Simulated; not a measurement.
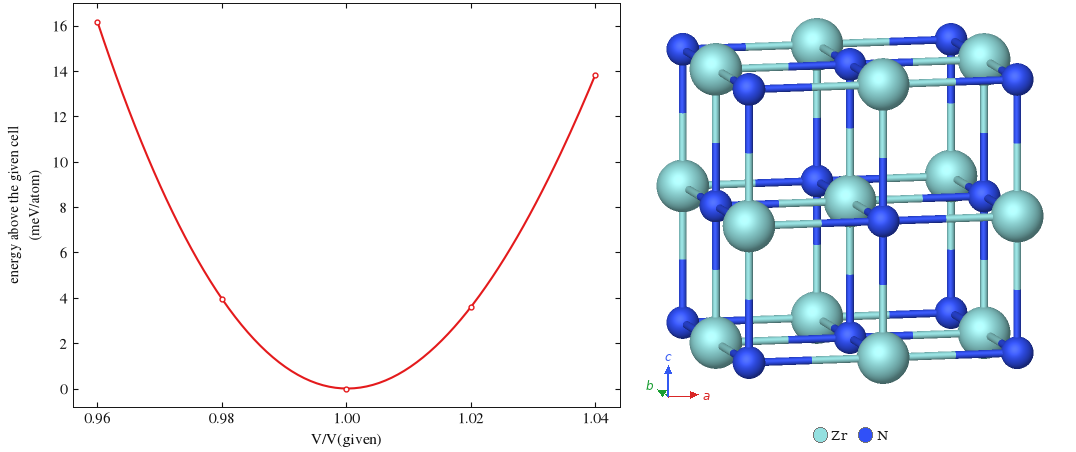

Plotted: energy above the given cell against V/V(given) for ZrN, space group Fm-3m (No. 225) (cell built by us, not taken from a database). The conventional cell is drawn beside the plot.

The given structure:
```yaml
crystal:
  lattice:
    - [0.00000, 2.31463, 2.31463]
    - [2.31463, 0.00000, 2.31463]
    - [2.31463, 2.31463, 0.00000]
  atoms:
    - { symbol: Zr, position: [0.50000, 0.50000, 0.50000] }
    - { symbol: N, position: [0.00000, 0.00000, 0.00000] }
```

Method: plane-wave density functional theory, PAW datasets, Gaussian smearing 0.05 eV: equation of state, the given zero-pressure cell scaled in volume with shape and atoms relaxed (as far as symmetry leaves them free). Level: rPW86-PBE with rVV10, no spin polarisation. The state reached is without moments.

- exact exchange fraction: 0
- fraction rule: fixed
- exchange screening: 0 1/Å
- wave cutoff: 420 eV
- k mesh: 8×8×8

V(given) is 12.40 Å³/atom.

From this curve and the settings, what does the calculation give for the pressure at the same points?

The pressure falls from 10.76 GPa at V/V(given) 0.96 to −8.65 GPa at 1.04, and changes sign near 1.00.

| V/V(given) | pressure (GPa) |
| --- | --- |
| 0.96 | 10.76 |
| 0.98 | 5.11 |
| 1.00 | 0.03 |
| 1.02 | −4.54 |
| 1.04 | −8.65 |

Time and hardware: 5 of the runs behind this (inputs of 2 atoms) needed 0.43 s of wall time each, on 4 threads of Arm Neoverse V2. Launch command: `dft run input.yaml --threads 4 --pin off --max-ram 8192MiB --backend cpu --events-out ev --progress --plain --runs-dir out`. The hosts were shared, so the times are rough. The program was a development build.
